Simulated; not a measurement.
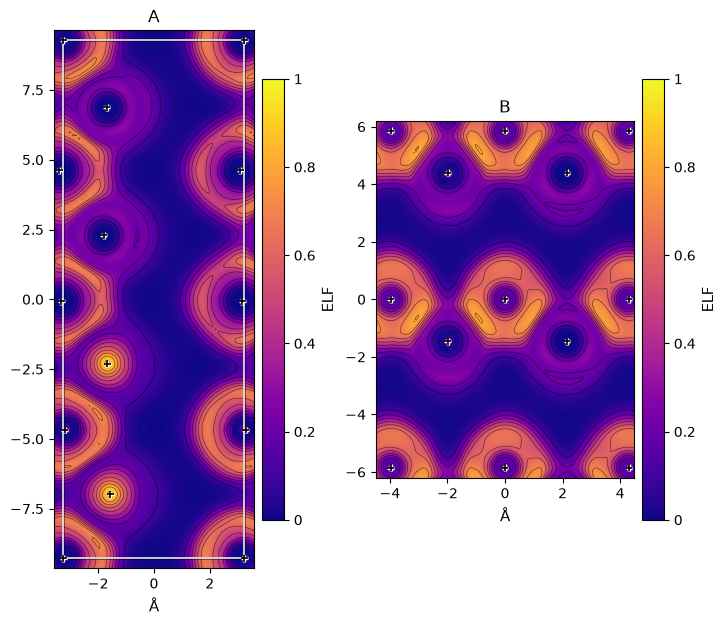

The electron localisation function of 2 systems, each on a plane through atoms (crosses mark nuclei in the plane).

All numbers below come from DFT HSE06, scalar-relativistic, plane waves, PAW.

System 1: InGaAs$_{2}$, the (11̄0) plane of the calculation cell. Space group P-4m2; a generated structure, not necessarily the stable one.

System 2: CdInSbTe (interface cell), the (100) plane of the calculation cell. 

```cif
data_structure
_symmetry_space_group_name_H-M 'P 1'
_symmetry_Int_Tables_number 1
_cell_length_a 4.5821
_cell_length_b 6.4800
_cell_length_c 18.5587
_cell_angle_alpha 90.000
_cell_angle_beta 90.000
_cell_angle_gamma 90.000
_cell_volume 551.04
loop_
_atom_site_label
_atom_site_type_symbol
_atom_site_fract_x
_atom_site_fract_y
_atom_site_fract_z
_atom_site_occupancy
Cd1 Cd 0.00000 0.00124 0.99800 1
Te1 Te 0.50000 0.25812 0.00114 1
Cd2 Cd 0.50000 0.51533 0.12464 1
Te2 Te 0.00000 0.76562 0.12612 1
Cd3 Cd 0.00000 0.01533 0.25036 1
Te3 Te 0.50000 0.26562 0.24888 1
Cd4 Cd 0.50000 0.50124 0.37700 1
Te4 Te 0.00000 0.75812 0.37386 1
In1 In 0.00000 0.99753 0.50366 1
Sb1 Sb 0.50000 0.24640 0.49730 1
In2 In 0.50000 0.48057 0.62461 1
Sb2 Sb 0.00000 0.73520 0.62469 1
In3 In 0.00000 0.98057 0.75039 1
Sb3 Sb 0.50000 0.23520 0.75031 1
In4 In 0.50000 0.49753 0.87134 1
Sb4 Sb 0.00000 0.74640 0.87770 1
```

> Which map belongs to which system?

Panel A is system 2, CdInSbTe: the plane holds Te, Cd, Sb and In. Cd–Sb (2.78 Å): the ELF peaks at about 0.65 between the atoms. Panel B is system 1, InGaAs$_{2}$: the plane holds Ga, In and As. Ga–As (2.47 Å): the ELF peaks at about 0.80 between the atoms, as expected for localised, covalent bonding.

Run times: of two timed runs behind this (HSE06 single point; inputs of 16 atoms), the shorter took 2.3 min of wall time and the longer 6.7 min, on 8 to 16 threads of AMD EPYC (Zen 3) or Intel Xeon at 2.5 GHz (Skylake/Cascade Lake). Launch command of the longer: `dft run input.yaml --threads 8 --pin off --max-ram 23552MiB --backend cpu --events-out ev --progress --plain --runs-dir out`. The hosts were shared, and the program was a development build.
